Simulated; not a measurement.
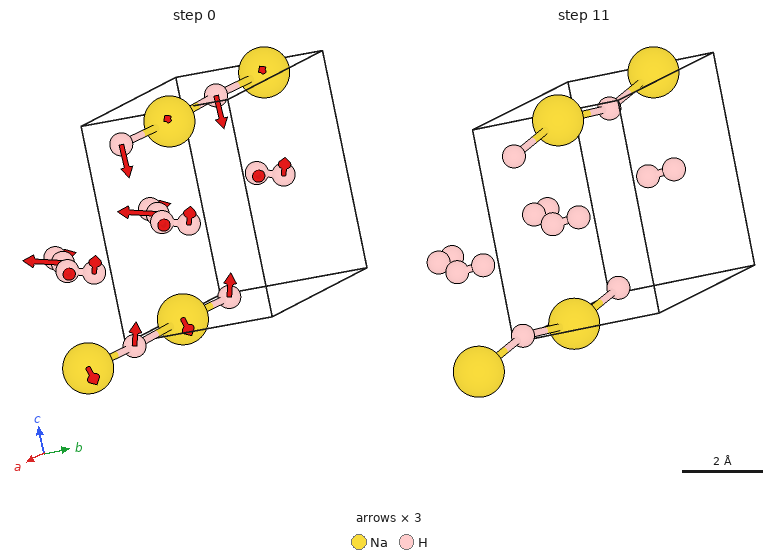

The structure of a crystal of NaH$_{3}$ (a generated structure, set up in P1) (coarse preliminary run) before (left) and after (right) a relaxation, at one scale. The red arrows give the displacements (the part carried along by the change of the cell is left out), magnified 3 times.

Style: ball-and-stick. Shown: the cell of the calculation, reduced to other axes, repeated 2 × 1 × 1 with one cell outlined, from a free direction. Lengths and directions refer to the drawn axes.

The calculation used DFT PBE, scalar-relativistic, plane waves, PAW.

Input file:
```yaml
crystal:
  lattice:
    - [1.5151017807, 0.0302019168, -4.3223799434]
    - [0.050044379, -4.5696273246, 0.0503433338]
    - [-6.3670114648, 2.3534701706, -0.0896131401]
  atoms:
    - { symbol: Na, position: [0.2421899245, 0.2333330797, -0.0147161308] }
    - { symbol: Na, position: [0.7891398423, 0.7323046176, 0.0208819462] }
    - { symbol: H, position: [0.9147159985, 0.0531192526, 0.4886587608] }
    - { symbol: H, position: [0.2452008627, 0.7405815695, -0.0072207282] }
    - { symbol: H, position: [0.570688862, 0.5528249818, 0.5151801279] }
    - { symbol: H, position: [0.4372258204, 0.4566650173, 0.4781921112] }
    - { symbol: H, position: [0.038709872, 0.9473297247, 0.4995193027] }
    - { symbol: H, position: [0.7621288176, 0.2838417569, 0.0195046102] }
basis:
  ecutwfc: 420
kpoints:
  mp_grid: { grid: [4, 4, 4] }
hamiltonian:
  xc: pbe
scf:
  occupations: { method: gaussian, width: 0.1 }
  lower_state_search: "off"
output:
  forces: true
  stress: true
  eigenvalues: true
relax:
  adjacent_minimum: "off"
  f_tol: 0.025
  max_steps: 60
  cell: { stress_tol: 0.25 }
```

Run as
```bash
dft run input.yaml --threads 4 --pin off --max-ram 8192MiB --backend cpu --events-out ev --progress --plain --runs-dir out
```

Summarise the run.

Answer. The largest move relative to the cell is that of H3, 0.35 Å roughly along [0 −3 1]. Largest moves by element: H 0.35 Å, Na 0.23 Å. The drawn cell changes as follows: a 4.570 → 4.541 Å (−0.6 %), b 4.580 → 4.543 Å (−0.8 %), c 6.695 → 6.599 Å (−1.4 %), α 72.0° → 70.6°, β 71.3° → 70.8°, γ 89.2° → 90.0°; the volume changes by −4.3 %. Near-neighbour distances that change, for instance: Na2–H8 2.048 → 2.293 Å, Na2–H8 (another image) 2.529 → 2.291 Å, Na1–Na2 3.430 → 3.206 Å, Na2–H4 2.444 → 2.293 Å. Among the angles between lasting bonds that change: Na1–H4–Na1 177.7° → 164.0°, H4–Na1–H4 177.7° → 164.0°, Na1–H8–Na2 96.3° → 89.0°. The space group, which depends on the tolerance, stays P1 (No. 1). After 8 accepted moves (11 points after the start) the energy has fallen by 0.234 eV per cell of the calculation. The largest force component goes from 3 to 0.017 eV/Å. The pressure goes from 1.21 to 0.00 GPa. The line search rejected the trial steps at points 5, 8 of the run, counted from 0. The SCF was repeated once at an unchanged geometry on a basis and grid sized afresh for the cell, which shifted the energy by 3.0 meV per cell of the calculation at most.

Cost: the PBE cell relaxation behind this (8 atoms in its input) took 27 s on 4 threads of Arm Neoverse V1, with a peak memory of 0.41 GiB. The host was shared, so the time is rough. The program was a development build.
